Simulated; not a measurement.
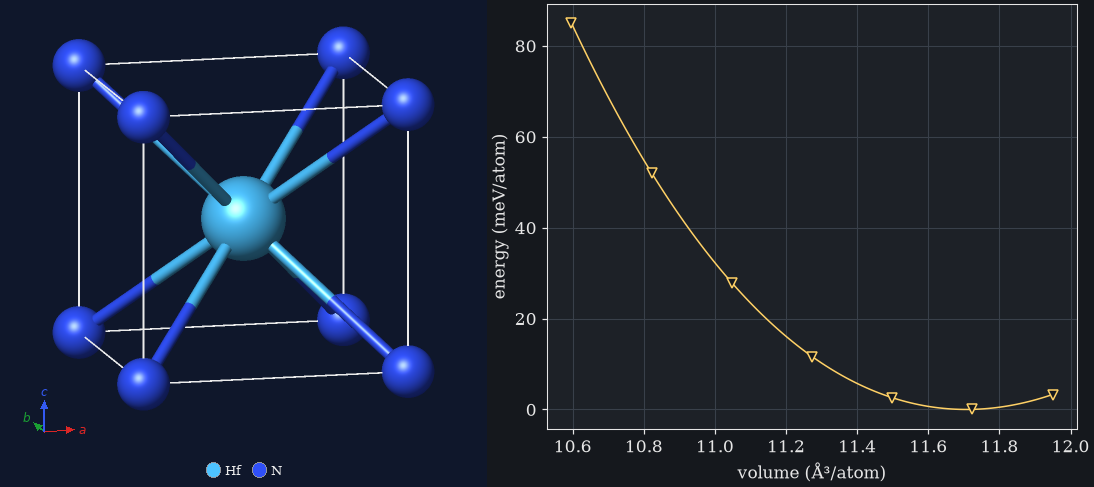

Plotted: energy against volume for HfN, space group Pm-3m (No. 221) (cell built by us, not taken from a database). The conventional cell is drawn beside the plot.

Structure:
```
Hf N
1.0
     2.82503    0.00000    0.00000
     0.00000    2.82503    0.00000
     0.00000    0.00000    2.82503
Hf N
1 1
Cartesian
  1.4125 1.4125 1.4125
  0.0000 0.0000 0.0000
```

Computed with an electronic-structure code: plane-wave DFT, no spin polarisation; energies at scaled volumes of the given cell, shape and fractions fixed, counted from the fit's minimum, third-order Birch-Murnaghan fit. Level: BLYP.

- k mesh: 9×9×9
- occupations: Fermi–Dirac
- smearing width: 0.05 eV
- potentials: built-in PAW
- wave cutoff: 420 eV
- density cutoff: 1680 eV

This calculation gives: equilibrium volume 11.71 Å³/atom and bulk modulus 217 GPa.

Now the level changes from BLYP to PBE. The second calculation uses k mesh 9×9×9. Predict the effect.

The equilibrium volume falls from 11.71 to 11.28 Å³/atom (−3.7 %) and the bulk modulus rises from 217 to 234 GPa (+7.8 %).

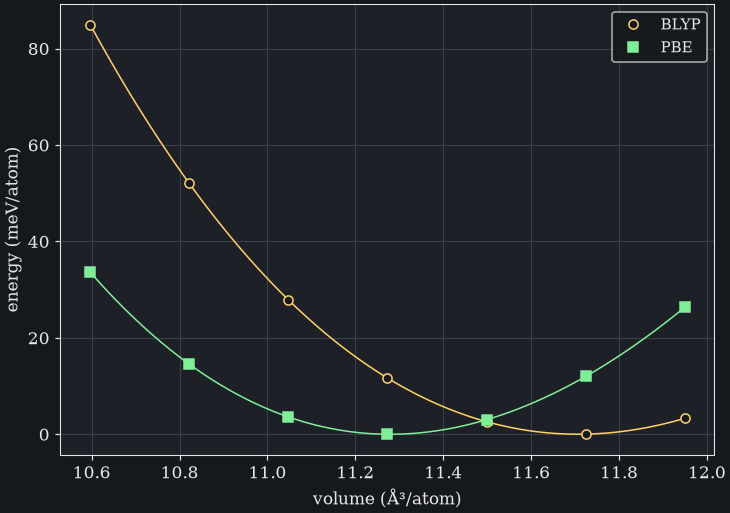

The two results together.

For BLYP, limits of the calculation: the functional was run on potentials made for another functional.

V0 and the bulk modulus come from third-order Birch–Murnaghan fits.

Wall time of the runs with 2 atoms in the input: PBE single point (7 runs), 0.8 to 1.1 s each; BLYP single point (7 runs), 0.88 to 1.2 s each; PBE equation of state, 6.5 s; BLYP equation of state, 7.1 s. They ran on 2 threads of Intel Xeon at 2.7 GHz. This isn't a like-for-like benchmark. The hosts were shared, so the times are rough. The program was a development build.
